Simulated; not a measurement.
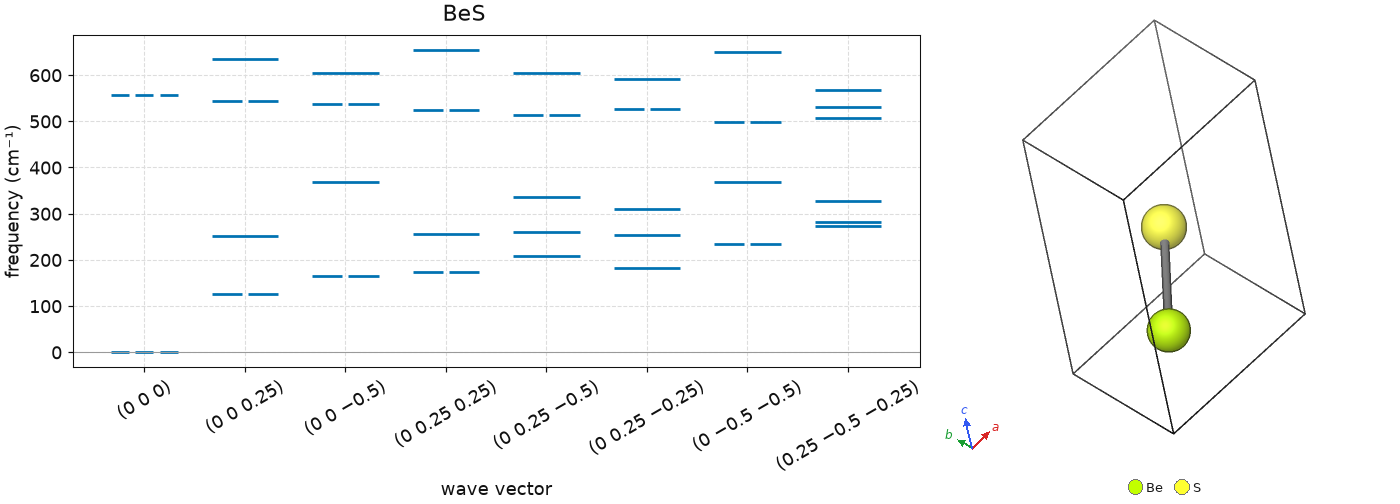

Caption: Phonon frequencies at several wave vectors (in fractions of the reciprocal vectors of the given cell) for BeS, space group F-43m (No. 216) (cell built by us, not taken from a database). Imaginary frequencies are drawn as negative. The cell is drawn beside the plot.

No frequency is imaginary, so the structure is stable to these displacements at the wave vectors computed. The highest mode among the wave vectors computed lies at 653.7 cm⁻¹, at (0 0.25 0.25) (at the zone centre itself the field of polar modes is left out).

Computed with an electronic-structure code: harmonic phonon frequencies at the irreducible points of a q mesh with atoms at rest in the given cell, q in fractions of the reciprocal cell vectors, no long-range term at q = 0, imaginary frequencies are negative, the first points where there are many; plane waves with PAW datasets. Level: PBE, no spin polarisation.

| setting | value |
| --- | --- |
| wave cutoff | 420 eV |
| k mesh | 8×8×8 |
| occupations | fixed |
| pressure | 0 GPa |
| phonon method | linear response |
| q mesh | 4×4×4 |

The given structure:
```xyz
2
Lattice="0.0000 2.4380 2.4380 2.4380 0.0000 2.4380 2.4380 2.4380 0.0000" Properties=species:S:1:pos:R:3 pbc="T T T"
Be    1.2190    1.2190    1.2190
S     2.4380    2.4380    2.4380
```

Time and hardware: the PBE phonon run behind this needed 2.6 min of wall time on one thread of Arm Neoverse N1, with a peak memory of 0.6 GiB. The command was `dft run input.yaml --threads 1 --pin off --max-ram 2560MiB --backend cpu --events-out ev --progress --plain --runs-dir out`. The host was shared with other jobs. The program was a development build.
